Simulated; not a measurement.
**(GeH2)5 chain with thiolate ends, between Au (111) faces with adatoms**

Wanted: the relaxed junction, T(E), conductance and thermopower.

Main program and level: unnamed code; DFT PBE, plane waves, PAW; relaxation of a junction, electrodes held but for their tips, in the first sound run; inputs show where later runs differ.

**1. Set-up**

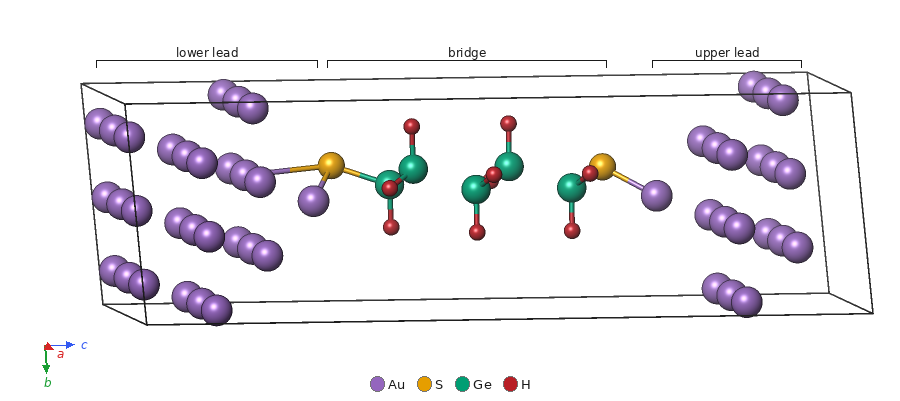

Start, viewed from the side, with the c axis across the page; gold purple, sulfur orange, germanium teal, hydrogen red.

The cell holds 64 atoms: 47 Au, 2 S, 5 Ge and 10 H. Cell: a = 8.825 Å, b = 8.825 Å, c = 26.683 Å, α = 90.0°, β = 90.0°, γ = 60.0°. Electrodes: Au (111) 3x3 face with an adatom; the apex atoms were set 12.609 Å apart; the free molecule is [SH][GeH2][GeH2][GeH2][GeH2][GeH2][SH]. Regions: lower lead, 28 atoms (28 Au); bridge, 17 atoms (2 S, 5 Ge and 10 H); upper lead, 19 atoms (19 Au). The structure is stacked along c, and the current runs across the ab planes.

**2. Relaxing the junction**

The bridge and the electrodes' tips relax, while 45 atoms stay at the lead's spacing, so that the ends still repeat as a lead.

input.yaml reads:

```yaml
crystal:
  lattice:
    - [8.8246926292, 0.0, 0.0]
    - [4.4123463146, 7.6424079975, 0.0]
    - [0.0, 0.0, 26.6832489726]
  atoms:
    - { symbol: Au, position: [0.833333333, 0.833333333, 0.0] }
    - { symbol: Au, position: [0.833333333, 0.166666667, 0.0] }
    - { symbol: Au, position: [0.833333333, 0.5, 0.0] }
    - { symbol: Au, position: [0.166666667, 0.833333333, 0.0] }
    - { symbol: Au, position: [0.166666667, 0.166666667, 0.0] }
    - { symbol: Au, position: [0.166666667, 0.5, 0.0] }
    - { symbol: Au, position: [0.5, 0.833333333, 0.0] }
    - { symbol: Au, position: [0.5, 0.166666667, 0.0] }
    - { symbol: Au, position: [0.5, 0.5, 0.0] }
    - { symbol: Au, position: [0.944444444, 0.944444444, 0.09001067] }
    - { symbol: Au, position: [0.944444444, 0.277777778, 0.09001067] }
    - { symbol: Au, position: [0.944444444, 0.611111111, 0.09001067] }
    - { symbol: Au, position: [0.277777778, 0.944444444, 0.09001067] }
    - { symbol: Au, position: [0.277777778, 0.277777778, 0.09001067] }
    - { symbol: Au, position: [0.277777778, 0.611111111, 0.09001067] }
    - { symbol: Au, position: [0.611111111, 0.944444444, 0.09001067] }
    - { symbol: Au, position: [0.611111111, 0.277777778, 0.09001067] }
    - { symbol: Au, position: [0.611111111, 0.611111111, 0.09001067] }
    - { symbol: Au, position: [0.055555556, 0.055555556, 0.18002134] }
    - { symbol: Au, position: [0.055555556, 0.388888889, 0.18002134] }
    - { symbol: Au, position: [0.055555556, 0.722222222, 0.18002134] }
    - { symbol: Au, position: [0.388888889, 0.055555556, 0.18002134] }
    - { symbol: Au, position: [0.388888889, 0.388888889, 0.18002134] }
    - { symbol: Au, position: [0.388888889, 0.722222222, 0.18002134] }
    - { symbol: Au, position: [0.722222222, 0.055555556, 0.18002134] }
    - { symbol: Au, position: [0.722222222, 0.388888889, 0.18002134] }
    - { symbol: Au, position: [0.722222222, 0.722222222, 0.18002134] }
    - { symbol: Au, position: [0.5, 0.5, 0.263731263] }
    - { symbol: S, position: [0.371153907, 0.35288739, 0.300341933] }
    - { symbol: Ge, position: [0.393894702, 0.44086881, 0.3765075] }
    - { symbol: Ge, position: [0.694700587, 0.343452468, 0.393979075] }
    - { symbol: Ge, position: [0.716181473, 0.437926376, 0.476318434] }
    - { symbol: Ge, position: [0.565330378, 0.350853376, 0.533559902] }
    - { symbol: Ge, position: [0.579570773, 0.450474677, 0.615856214] }
    - { symbol: S, position: [0.438769212, 0.37101997, 0.669164159] }
    - { symbol: H, position: [0.322971045, 0.362618019, 0.415845106] }
    - { symbol: H, position: [0.287177497, 0.643356893, 0.379149942] }
    - { symbol: H, position: [0.801140906, 0.140927117, 0.39154687] }
    - { symbol: H, position: [0.766639241, 0.421943585, 0.355041453] }
    - { symbol: H, position: [0.629706124, 0.640005281, 0.477000708] }
    - { symbol: H, position: [0.911093161, 0.353485731, 0.491765248] }
    - { symbol: H, position: [0.652605889, 0.148693949, 0.533539716] }
    - { symbol: H, position: [0.371480968, 0.433061696, 0.517198517] }
    - { symbol: H, position: [0.492941028, 0.652590425, 0.615549962] }
    - { symbol: H, position: [0.773618104, 0.368099492, 0.632029972] }
    - { symbol: Au, position: [0.5, 0.5, 0.736268737] }
    - { symbol: Au, position: [0.277777778, 0.277777778, 0.81997866] }
    - { symbol: Au, position: [0.277777778, 0.611111111, 0.81997866] }
    - { symbol: Au, position: [0.277777778, 0.944444444, 0.81997866] }
    - { symbol: Au, position: [0.611111111, 0.277777778, 0.81997866] }
    - { symbol: Au, position: [0.611111111, 0.611111111, 0.81997866] }
    - { symbol: Au, position: [0.611111111, 0.944444444, 0.81997866] }
    - { symbol: Au, position: [0.944444444, 0.277777778, 0.81997866] }
    - { symbol: Au, position: [0.944444444, 0.611111111, 0.81997866] }
    - { symbol: Au, position: [0.944444444, 0.944444444, 0.81997866] }
    - { symbol: Au, position: [0.388888889, 0.388888889, 0.90998933] }
    - { symbol: Au, position: [0.388888889, 0.722222222, 0.90998933] }
    - { symbol: Au, position: [0.388888889, 0.055555556, 0.90998933] }
    - { symbol: Au, position: [0.722222222, 0.388888889, 0.90998933] }
    - { symbol: Au, position: [0.722222222, 0.722222222, 0.90998933] }
    - { symbol: Au, position: [0.722222222, 0.055555556, 0.90998933] }
    - { symbol: Au, position: [0.055555556, 0.388888889, 0.90998933] }
    - { symbol: Au, position: [0.055555556, 0.722222222, 0.90998933] }
    - { symbol: Au, position: [0.055555556, 0.055555556, 0.90998933] }
kpoints:
  mp_grid: { grid: [2, 2, 1] }
scf:
  occupations: { method: fermi_dirac, width: 0.1 }
hamiltonian:
  xc: pbe
relax:
  constraints:
    - { sites: [0, 1, 2, 3, 4, 5, 6, 7, 8, 9, 10, 11, 12, 13, 14, 15, 16, 17, 18, 19, 20, 21, 22, 23, 24, 25, 26, 46, 47, 48, 49, 50, 51, 52, 53, 54, 55, 56, 57, 58, 59, 60, 61, 62, 63] }
  f_tol: 0.05
  max_steps: 35
```

The run is started by

```console
> dft run input.yaml --threads 4 --pin off --max-ram 16384MiB --backend cpu --events-out ev --progress --plain --runs-dir out
```

Numbers of over 12 decimals in the logs are rounded to 6 here.

What it wrote:

```text
Engine: dft, aarch64-unknown-linux-gnu
Pseudopotentials: kind: paw
Pseudopotential: Au, paw, valence charge 19, recommended cutoff 420 eV (normal), Au.paw
Pseudopotential: S, paw, valence charge 6, recommended cutoff 420 eV (normal), S.paw
Pseudopotential: Ge, paw, valence charge 14, recommended cutoff 420 eV (normal), Ge.paw
Pseudopotential: H, paw, valence charge 1, recommended cutoff 420 eV (normal), H.paw
Functional definition: PBE
  parameter kappa = 0.804
  parameter beta = 0.066725
  exchange = pbe_x(kappa = kappa, mu = beta*pi^2/3)
  correlation = pbe_c(beta = beta)
Crystal: 64 atoms, lattice volume = 1799.569 Å³
Basis set: ecut = 420 eV, 35231 PW (Γ), exchange–correlation on 120×120×360 points (8 copies of the dense FFT grid, shifted against one another)
Bands: 591, of which v1, the nominal top of the filled ones, is band 493 counted from 1 (492 counted from 0)
Symmetry: 1 space group operations
Space group: P1 (ITA 1), of the structure as read, at distance tolerance 1.2e-4 Å
k-points: 4
Non-local potential: Au, projectors of the file, l = 0: 3, l = 1: 2, l = 2: 2, l = 3: 1
Non-local potential: S, projectors of the file, l = 0: 2, l = 1: 2, l = 2: 2
Non-local potential: Ge, projectors of the file, l = 0: 2, l = 1: 2, l = 2: 3, l = 3: 1
Non-local potential: H, projectors of the file, l = 0: 2, l = 1: 1
PAW form: soft (Blöchl's): semilocal exchange-correlation on the pseudo side does not see the compensation charge
PAW one-centre angular grid: Au, 590 points (default); XC on 64 Gauss nodes
PAW one-centre angular grid: S, 110 points (default); XC on 64 Gauss nodes
PAW one-centre angular grid: Ge, 590 points (default); XC on 64 Gauss nodes
PAW one-centre angular grid: H, 110 points (default); XC on 64 Gauss nodes
Initial density: superposition of atomic densities (neutral atoms: chi_scale 0, normalization atom), corrected by the library's trained network
Initial wavefunctions: pseudopotential atomic-orbital guess
Functional: x = pbe(κ = 0.804, μ = 0.219515), c = pbe(β = 0.066725)
SCF iter   1: F=—  HF=-641446.710360 eV  |F-HF|=—  |Δ(HF+E_count)|=         —  Δρ=3.67e-3  dr2=4.55e0  ethr=1.77e-3  ⟨swp⟩=6.0  Hψ=8885  notcnv=0  defer=88
preconditioner: auto → LDOS  [metal: Δε(μ)=0.057 eV  Ē_g=10.204 eV  σ=0.100 eV  W_gap=0.14  n_scr=440 (ndim 8)  ℏωp=21.6 eV  f_vac=0.391  D(μ)=33.30/eV (n_scr^D=188)  β→1.0]
SCF iter   2: F=—  HF=-641446.505970 eV  |F-HF|=—  |Δ(HF+E_count)|=   2.04e-1  Δρ=2.32e-3  dr2=2.43e-1  ethr=4.62e-4  ⟨swp⟩=2.0  Hψ=2784  notcnv=0  defer=269
SCF iter   3: F=—  HF=-641446.482918 eV  |F-HF|=—  |Δ(HF+E_count)|=   2.31e-2  Δρ=7.31e-4  dr2=7.88e-2  ethr=2.47e-5  ⟨swp⟩=2.0  Hψ=3834  notcnv=0  defer=247
SCF iter   4: F=—  HF=-641446.476467 eV  |F-HF|=—  |Δ(HF+E_count)|=   6.45e-3  Δρ=2.79e-4  dr2=1.18e-2  ethr=8.00e-6  ⟨swp⟩=2.0  Hψ=3211  notcnv=0  defer=247
SCF iter   5: F=—  HF=-641446.477335 eV  |F-HF|=—  |Δ(HF+E_count)|=   8.68e-4  Δρ=1.10e-4  dr2=1.05e-3  ethr=1.19e-6  ⟨swp⟩=2.0  Hψ=3231  notcnv=0  defer=247
SCF iter   6: F=—  HF=-641446.477207 eV  |F-HF|=—  |Δ(HF+E_count)|=   1.28e-4  Δρ=3.82e-5  dr2=1.31e-4  ethr=1.07e-7  ⟨swp⟩=2.0  Hψ=3435  notcnv=0  defer=246
SCF iter   7: F=-641446.477162 eV  HF=-641446.477188 eV  |F-HF|=2.60e-5  |Δ(HF+E_count)|=   1.83e-5  Δρ=1.64e-5  dr2=2.81e-5  ethr=6.35e-9  ⟨swp⟩=2.5  Hψ=7813  notcnv=0
SCF 1 converged in 7 iterations: F = -641446.477162 eV  dr2 = 2.81e-5
  greatest PAW one-centre occupation: 1.000 electrons in one spin orbital (limit 2), on the Au atom at site 50 (counted from 0), in its partial waves of l = 0
relax step   1: F+E_penalty+E_count = -641446.47716227 eV  Δ(F+E_penalty+E_count) = +0.000e0 eV  max|allowed force component| = 6.542e-1 eV/Å  Δτ_max = 0.0000 Å  (7 SCF iters, dr2 threshold 6.25e-5 eV, accepted)
Initial density: handed on by an earlier stage of this run
Initial wavefunctions: those handed on with the density
iter 1 solved again at ethr=1.89e-4 eV; its pass at ethr=3.10e-3 eV (dr2=1.86e0 eV) is discarded
SCF iter   1: F=—  HF=-641446.807500 eV  |F-HF|=—  |Δ(HF+E_count)|=         —  Δρ=8.42e-3  dr2=1.88e0  ethr=1.89e-4  ⟨swp⟩=1.0  Hψ=7590  notcnv=0  defer=274
preconditioner: auto → LDOS  [metal: Δε(μ)=0.116 eV  Ē_g=10.303 eV  σ=0.100 eV  W_gap=0.27  n_scr=440 (ndim 8)  ℏωp=21.6 eV  f_vac=0.392  D(μ)=30.87/eV (n_scr^D=176)  β→1.0]
SCF iter   2: F=—  HF=-641446.757066 eV  |F-HF|=—  |Δ(HF+E_count)|=   5.04e-2  Δρ=3.58e-3  dr2=5.24e-1  ethr=1.89e-4  ⟨swp⟩=3.2  Hψ=4766  notcnv=0  defer=274
SCF iter   3: F=—  HF=-641446.600679 eV  |F-HF|=—  |Δ(HF+E_count)|=   1.56e-1  Δρ=1.11e-3  dr2=6.96e-2  ethr=5.32e-5  ⟨swp⟩=2.8  Hψ=3898  notcnv=0  defer=274
SCF iter   4: F=—  HF=-641446.585405 eV  |F-HF|=—  |Δ(HF+E_count)|=   1.53e-2  Δρ=2.49e-4  dr2=5.69e-3  ethr=7.06e-6  ⟨swp⟩=2.2  Hψ=3474  notcnv=0  defer=275
SCF iter   5: F=—  HF=-641446.586390 eV  |F-HF|=—  |Δ(HF+E_count)|=   9.85e-4  Δρ=7.74e-5  dr2=7.82e-4  ethr=5.77e-7  ⟨swp⟩=2.0  Hψ=3603  notcnv=0  defer=275
SCF iter   6: F=—  HF=-641446.586340 eV  |F-HF|=—  |Δ(HF+E_count)|=   5.00e-5  Δρ=3.87e-5  dr2=1.06e-4  ethr=7.94e-8  ⟨swp⟩=2.0  Hψ=3366  notcnv=0  defer=275
SCF iter   7: F=-641446.586318 eV  HF=-641446.586330 eV  |F-HF|=1.25e-5  |Δ(HF+E_count)|=   1.01e-5  Δρ=1.26e-5  dr2=1.41e-5  ethr=2.72e-9  ⟨swp⟩=3.0  Hψ=8038  notcnv=0
SCF 2 converged in 7 iterations: F = -641446.586318 eV  dr2 = 1.41e-5
  greatest PAW one-centre occupation: 1.000 electrons in one spin orbital (limit 2), on the Au atom at site 0 (counted from 0), in its partial waves of l = 0
relax step   2: F+E_penalty+E_count = -641446.58631788 eV  Δ(F+E_penalty+E_count) = -1.092e-1 eV  max|allowed force component| = 1.079e0 eV/Å  Δτ_max = 0.1895 Å  (7 SCF iters, dr2 threshold 2.68e-5 eV, accepted)
SCF iter   1: F=—  HF=-641446.842102 eV  |F-HF|=—  |Δ(HF+E_count)|=         —  Δρ=7.16e-3  dr2=7.82e-1  ethr=1.27e-3  ⟨swp⟩=4.5  Hψ=4847  notcnv=0  defer=270
preconditioner: auto → LDOS  [metal: Δε(μ)=0.126 eV  Ē_g=10.294 eV  σ=0.100 eV  W_gap=0.29  n_scr=440 (ndim 8)  ℏωp=21.6 eV  f_vac=0.391  D(μ)=31.12/eV (n_scr^D=176)  β→1.0]
SCF iter   2: F=—  HF=-641446.798778 eV  |F-HF|=—  |Δ(HF+E_count)|=   4.33e-2  Δρ=2.84e-3  dr2=3.08e-1  ethr=7.94e-5  ⟨swp⟩=2.0  Hψ=4055  notcnv=0  defer=269
SCF iter   3: F=—  HF=-641446.697057 eV  |F-HF|=—  |Δ(HF+E_count)|=   1.02e-1  Δρ=6.74e-4  dr2=2.21e-2  ethr=3.12e-5  ⟨swp⟩=3.2  Hψ=3753  notcnv=0  defer=269
SCF iter   4: F=—  HF=-641446.693767 eV  |F-HF|=—  |Δ(HF+E_count)|=   3.29e-3  Δρ=1.76e-4  dr2=2.01e-3  ethr=2.24e-6  ⟨swp⟩=2.2  Hψ=3708  notcnv=0  defer=269
[...]
E_band       = -22015.346353
  E_kinetic    = 29278.562597
  E_local      = -1147979.412833  (includes V_loc(G=0)·N_el)
  E_nonlocal   = 5669.216653
  E_hartree    = 561554.835856
  E_xc         = -11338.877176
  E_vxc        = -13494.292636  (∫ρ·V_xc dr)
  E_paw        = -467533.328451  (= ΣΔE_a)
  E_vpaw       = -18599.084243  (= ΣTr[D̂ρ^β])
  E_aug_tail   = 0.054363  (compensation charges beyond the density's cutoff)
  E_ewald      = 388902.822832
  E_smearing   = -1.033096  (= −TS)
  E_closure    = 0.000000  (closes the sum)
  Σ components = -641447.159255   (vs F -641447.159255, Δ=0.00e0)
--- Forces (eV/Å), atoms counted from 1 ---
  atom   1  Au    -0.00267245    -0.00379751    -0.01209238
  atom   2  Au     0.00429434    -0.00356270     0.00019824
  atom   3  Au    -0.00006610     0.00335124    -0.00254559
  atom   4  Au    -0.00540610     0.00555772    -0.00123009
  atom   5  Au     0.00352278     0.00224607     0.00912659
  atom   6  Au    -0.00155240    -0.00249044     0.00048732
  atom   7  Au     0.00468389     0.00171152    -0.00433382
  atom   8  Au    -0.00676409     0.00045620    -0.00032384
  atom   9  Au    -0.00142167    -0.00055458     0.00162151
  atom  10  Au    -0.00220161    -0.00290544    -0.22071857
  atom  11  Au    -0.05956713     0.02719412    -0.16514607
  atom  12  Au     0.00386941     0.01436113    -0.22520816
  atom  13  Au    -0.00695859    -0.06726110    -0.16571486
  atom  14  Au     0.05091291     0.03095187    -0.17612990
  atom  15  Au     0.00112756     0.00358315    -0.31604681
  atom  16  Au     0.01249257    -0.00541571    -0.22444470
  atom  17  Au     0.00437812     0.00063921    -0.31753851
  atom  18  Au    -0.00354036    -0.00136802    -0.31777077
  atom  19  Au     0.00690738    -0.00485823     0.06784207
  atom  20  Au     0.01789917    -0.00033829     0.08671548
  atom  21  Au    -0.10162908     0.05450191     0.11405714
  atom  22  Au     0.00385396     0.01065237     0.09197894
  atom  23  Au    -0.21768677    -0.13064484     0.14499609
  atom  24  Au    -0.00230367     0.25902092     0.16060167
  atom  25  Au    -0.00511961    -0.10534916     0.12037376
  atom  26  Au     0.21247571    -0.12828729     0.17719858
  atom  27  Au     0.08316549     0.05027448     0.14075523
  atom  28  Au     0.00008930     0.00071331     0.01232501
  atom  29  S      0.01405943     0.00762686    -0.00442508
  atom  30  Ge    -0.00949796     0.03040081     0.01420264
  atom  31  Ge     0.01760963    -0.00673859    -0.01282992
  atom  32  Ge    -0.00348423     0.00741163     0.03086845
  atom  33  Ge    -0.02442850    -0.00468834    -0.01870527
  atom  34  Ge     0.01633740    -0.00865551    -0.01019323
  atom  35  S      0.01136997     0.00137155     0.01771616
  atom  36  H     -0.00177699    -0.00691119    -0.01968188
  atom  37  H     -0.00613045    -0.02144294     0.01653509
  atom  38  H      0.00078626    -0.00298089     0.00239783
  atom  39  H      0.00867542    -0.00169969    -0.00440531
  atom  40  H     -0.00069592    -0.02307408    -0.00669356
[...]
atom  53  Au     0.08707338    -0.04749385    -0.13820714
  atom  54  Au     0.00664457    -0.00039980    -0.09160660
  atom  55  Au     0.00410956    -0.01324473    -0.08157585
  atom  56  Au     0.00082824     0.00113689     0.30756346
  atom  57  Au     0.00005596    -0.00180290     0.32175395
  atom  58  Au    -0.00999716     0.00417435     0.22378317
  atom  59  Au    -0.00250893     0.00128371     0.31419188
  atom  60  Au    -0.05776987    -0.02668181     0.17127081
  atom  61  Au     0.00160621     0.06276380     0.16692056
  atom  62  Au     0.00225155    -0.01834188     0.22678285
  atom  63  Au     0.05726927    -0.02566088     0.17546039
  atom  64  Au     0.00719059     0.00137176     0.22445873
  max |Σ_I F_I| component: 3.40e-4 eV/Å
--- Relaxed structure (36 steps of the walk, 35 accepted, 0 SCFs on fresh bases) ---
  F+E_penalty+E_count = -641447.15925481 eV   max|allowed force component| = 3.087e-2 eV/Å
  atoms:
    - { symbol: Au, position: [0.833333, 0.833333, 0.0] }
    - { symbol: Au, position: [0.833333, 0.166667, 0.0] }
    - { symbol: Au, position: [0.833333, 0.5, 0.0] }
    - { symbol: Au, position: [0.166666667, 0.833333, 0.0] }
    - { symbol: Au, position: [0.166666667, 0.166667, 0.0] }
    - { symbol: Au, position: [0.166666667, 0.5, 0.0] }
    - { symbol: Au, position: [0.500000, 0.833333, 0.0] }
    - { symbol: Au, position: [0.5, 0.166667, 0.0] }
    - { symbol: Au, position: [0.5, 0.5, 0.0] }
    - { symbol: Au, position: [0.944444, 0.944444, 0.09001067] }
    - { symbol: Au, position: [0.944444, 0.277778, 0.09001067] }
    - { symbol: Au, position: [0.944444, 0.611111, 0.09001067] }
    - { symbol: Au, position: [0.277778, 0.944444, 0.09001067] }
    - { symbol: Au, position: [0.277777778, 0.277778, 0.09001067] }
    - { symbol: Au, position: [0.277777778, 0.611111, 0.09001067] }
    - { symbol: Au, position: [0.611111111, 0.944444, 0.09001067] }
    - { symbol: Au, position: [0.611111111, 0.277778, 0.09001067] }
    - { symbol: Au, position: [0.611111111, 0.611111, 0.09001067] }
    - { symbol: Au, position: [0.055556, 0.055555556, 0.18002134] }
    - { symbol: Au, position: [0.055556, 0.388889, 0.18002134] }
    - { symbol: Au, position: [0.055556, 0.722222, 0.18002134] }
    - { symbol: Au, position: [0.388888889, 0.055555556, 0.18002134] }
    - { symbol: Au, position: [0.388888889, 0.388889, 0.18002134] }
    - { symbol: Au, position: [0.388889, 0.722222, 0.18002134] }
    - { symbol: Au, position: [0.722222, 0.055555556, 0.18002134] }
    - { symbol: Au, position: [0.722222, 0.388889, 0.18002134] }
    - { symbol: Au, position: [0.722222, 0.722222, 0.18002134] }
    - { symbol: Au, position: [0.504229, 0.502572, 0.261672] }
    - { symbol: S, position: [0.464974, 0.495845, 0.345825] }
    - { symbol: Ge, position: [0.581808, 0.652418, 0.376966] }
    - { symbol: Ge, position: [0.887471, 0.459431, 0.401333] }
    - { symbol: Ge, position: [0.926023, 0.500348, 0.490032] }
    - { symbol: Ge, position: [0.763240, 0.399345, 0.540592] }
    - { symbol: Ge, position: [0.726225, 0.493162, 0.628225] }
    - { symbol: S, position: [0.478291, 0.501205, 0.653289] }
    - { symbol: H, position: [0.469629, 0.744871, 0.423756] }
    - { symbol: H, position: [0.563074, 0.793560, 0.339203] }
    - { symbol: H, position: [0.934211, 0.268349, 0.392227] }
    - { symbol: H, position: [1.008186, 0.497528, 0.368206] }
    - { symbol: H, position: [0.854514, 0.696956, 0.500245] }
    - { symbol: H, position: [1.121439, 0.400927, 0.504903] }
    - { symbol: H, position: [0.854822, 0.197561, 0.538672] }
    - { symbol: H, position: [0.578461, 0.472224, 0.517906] }
    - { symbol: H, position: [0.703984, 0.677633, 0.633271] }
    - { symbol: H, position: [0.884042, 0.363628, 0.660263] }
    - { symbol: Au, position: [0.504664, 0.494715, 0.738302] }
    - { symbol: Au, position: [0.277777778, 0.277778, 0.81997866] }
    - { symbol: Au, position: [0.277777778, 0.611111, 0.81997866] }
    - { symbol: Au, position: [0.277778, 0.944444, 0.81997866] }
    - { symbol: Au, position: [0.611111111, 0.277778, 0.81997866] }
    - { symbol: Au, position: [0.611111111, 0.611111, 0.81997866] }
    - { symbol: Au, position: [0.611111111, 0.944444, 0.81997866] }
    - { symbol: Au, position: [0.944444, 0.277778, 0.81997866] }
    - { symbol: Au, position: [0.944444, 0.611111, 0.81997866] }
    - { symbol: Au, position: [0.944444, 0.944444, 0.81997866] }
    - { symbol: Au, position: [0.388888889, 0.388889, 0.909989] }
    - { symbol: Au, position: [0.388889, 0.722222, 0.909989] }
    - { symbol: Au, position: [0.388888889, 0.055555556, 0.909989] }
    - { symbol: Au, position: [0.722222, 0.388889, 0.909989] }
    - { symbol: Au, position: [0.722222, 0.722222, 0.909989] }
    - { symbol: Au, position: [0.722222, 0.055555556, 0.909989] }
    - { symbol: Au, position: [0.055556, 0.388889, 0.909989] }
    - { symbol: Au, position: [0.055556, 0.722222, 0.909989] }
    - { symbol: Au, position: [0.055556, 0.055555556, 0.909989] }
[key lines of the parts left out:]
SCF converged after 7 iterations
Free energy (F): -641447.159255 eV
Fermi energy:    7.302145 eV
```

The job ended after 60 min (4 threads of Arm Neoverse V1, shared host; peak memory 9.3 GiB).

This run has no spin polarisation although its electron count is odd.

(Continued in part 2 of 3.)

[Logs are printed without paths, hosts, clocks, repeated set-up lines and the standing remarks that a program may print on its own settings, such as how far it seeks lower states.]

[Hosts, paths, dates, database ids (printed as entryN), source tags and the programs' standing remarks are cut or masked in the printed files.]
